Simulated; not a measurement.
**GaN: density, localisation and related maps**

```
Ga N
1.0
     5.23038    0.00000    0.00000
    -2.61519    4.52964    0.00000
     0.00000    0.00000    3.39010
Ga N
1 1
Cartesian
  0.0000 0.0000 1.6950
  0.0000 0.0000 0.0000
```

Space group P6/mmm; a generated structure, not necessarily the stable one.

These are results of Kohn-Sham DFT of a periodic cell, PBE, built-in PAW, not measurements.

The density is the valence pseudo-density of a PAW calculation; it isn't the true density close to the nuclei.

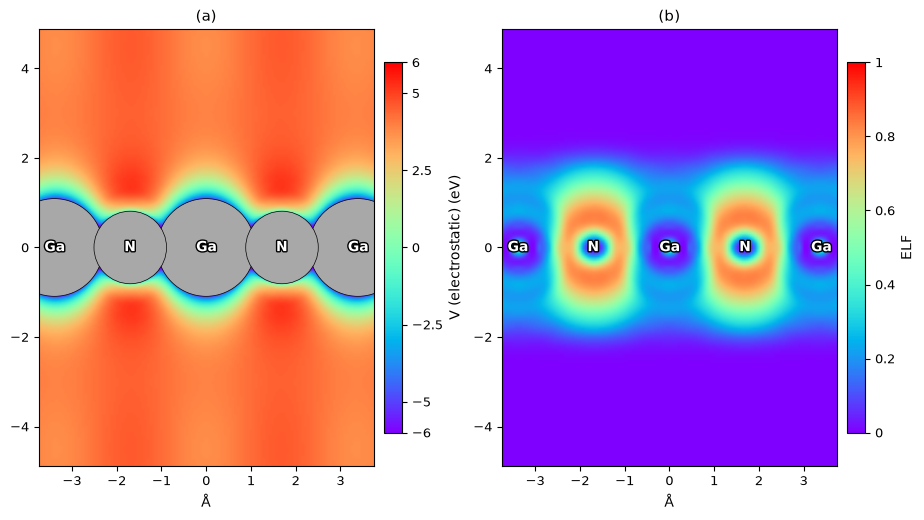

Figure 1. (a) electrostatic potential (local pseudopotential plus Hartree) felt by an electron; (b) ELF on the (110) plane of the conventional cell. Grey discs cover the atomic cores in the potential map.

Question: What do the fields say about this system?

Answer:
- Atoms in the plane: Ga and N.
- Ga–N (1.70 Å): the ELF peaks at about 0.75 in the valence shell of N, 0.6 Å from its nucleus, and is about 0.60 at the midpoint.
- The ELF also peaks beside N, away from the bonds: lone-pair regions.
- The features right at Ga lie inside the PAW spheres, where the map follows smoothed inner orbitals and isn't to be read closely.
- Outside the cores the potential energy rises away from the atoms and is highest about 1.4 Å from the nearest atoms; its zero is arbitrary.

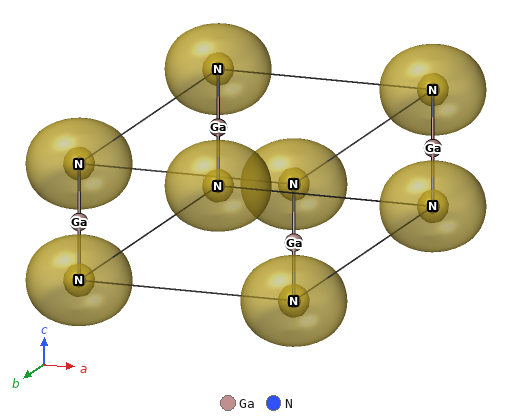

Figure 2. Isosurface of the ELF at 0.6 (yellow), seen at an oblique angle. Core shells and regions of very low density are left out. Sticks mark near contacts.

Question: What do the ELF domains correspond to?

Answer: The ELF exceeds this value in one region on N in which the atom's valence shell and bonds are merged, counted in one cell of 2 atoms. Any copies at cell faces, edges or corners count once.

Question: Metal or insulator at this level of theory?

Answer: It is gapped, with a Kohn–Sham gap of 1.2 eV on the k-point mesh, an upper bound to the gap of this method.

A run of the PBE single point behind this (2 atoms in its input) needed 2 s of wall time on one thread of Intel Xeon at 2.3 GHz, with a peak memory of 0.37 GiB. Command: `dft run input.yaml --threads 1 --pin off --max-ram 3584MiB --backend cpu --events-out ev --progress --plain --runs-dir out`. The host was shared, so the time is rough. The program was a development build.
